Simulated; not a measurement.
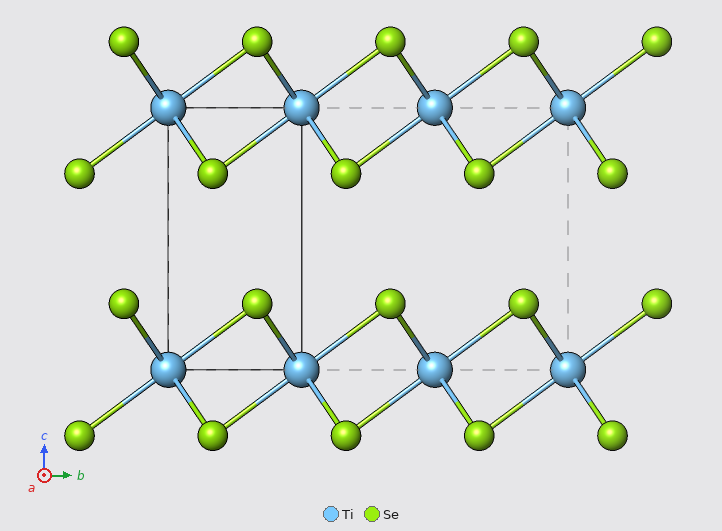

A ball-and-stick rendering, viewed along the a axis. The picture spans 3×3×1 cells, one conventional unit cell being drawn with solid lines. Some atoms of the next cells are drawn as well.

Size of the cell: a = 3.543 Å, b = 3.543 Å, c = 6.034 Å, α = 90.00°, β = 90.00°, γ = 120.00°.

The composition is TiSe$_{2}$.

How many neighbours does Ti have, and of what kind?

Six Se in an octahedral arrangement at about 2.5 Å.

What surrounds each Se atom?

Three Ti in a trigonal pyramidal arrangement at about 2.5 Å.

Describe the bonded network.

The contacts within bonding distance build TiSe2 layers parallel to (001).

Provenance: a structure type known for this compound. It was relaxed at fixed volume with DFT r2SCAN, scalar-relativistic, plane waves, PAW.

Time and hardware: the r2SCAN fixed-volume relaxation behind this (3 atoms in its input) took 16 s of wall time on 4 threads of AMD EPYC 7R43 (Zen 3), with a peak memory of 0.71 GiB. The host was shared, so the time is rough. The program was a development build.
